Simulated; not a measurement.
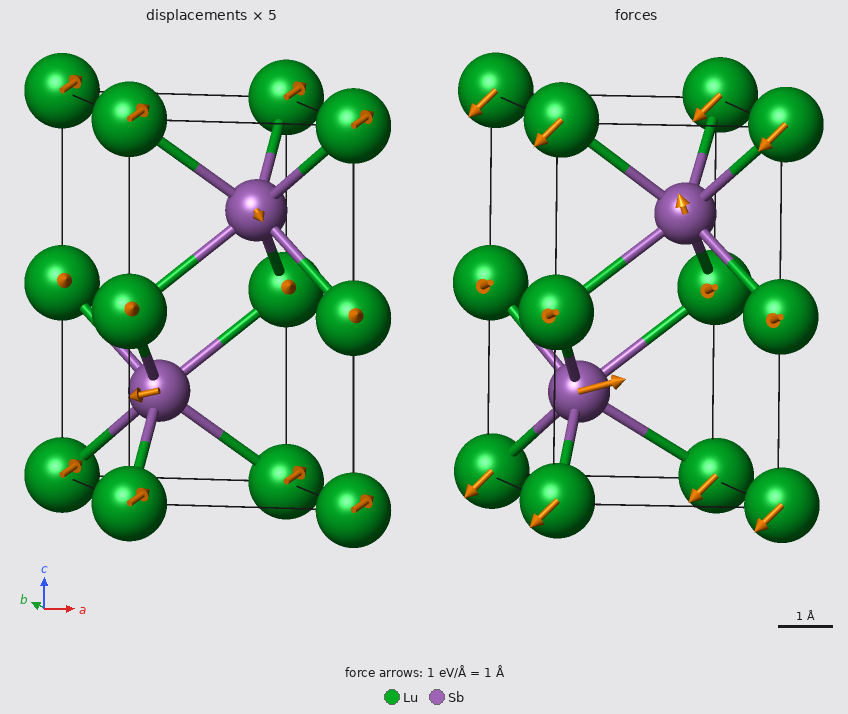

Left: crystalline LuSb (built on the NiAs type), with orange arrows for the displacements applied to it (without the part that the change of the cell carries along). Right: the displaced structure with the computed forces. Besides, the cell is strained by +1.6 % roughly along [3 2 1], −1.0 % roughly along [2 −3 −1], −1.8 % roughly along [1 1 −1] (volume −1.2 %). A ball-and-stick model of the cell of the calculation, seen slightly off an axis.

All numbers below come from DFT PBE, scalar-relativistic, plane waves, PAW. (plane-wave cutoff 420 eV; k-point mesh 8 × 8 × 6; occupations gaussian; smearing width 0.05 eV; no spin polarisation)

How do the forces relate to the distortion?

Answer. Atoms are displaced by up to 0.13 Å (root mean square over those that move 0.11 Å) relative to the cell. No relaxation follows. It costs 45.5 meV per atom. The pressure goes from 0.0 to 1.7 GPa. The principal stresses (compression positive) are 3.2 GPa along [1 3 −2], 3.0 GPa along [2 −2 −1], −1.1 GPa roughly along [3 2 1]. The largest force is 0.99 eV/Å, on a Sb atom. The forces mostly point back along the displacements (cosine −0.92). It is metallic before and after. Near-neighbour distances before and after: Lu–Sb 3.073 → 2.922 to 3.253 Å. The space group (tolerance 0.01 Å) goes from P6_3/mmc (No. 194) to P1 (No. 1).

Wall-clock times with 4 atoms in the input: PBE single point, 67 s; PBE cell relaxation, 81 s. They ran on 2 threads of Arm Neoverse V2. Launch command: `dft run input.yaml --threads 2 --pin off --max-ram 2662MiB --backend cpu --events-out ev --progress --plain --runs-dir out`. Each time covers all that its run computed. The hosts were shared, and the program was a development build.
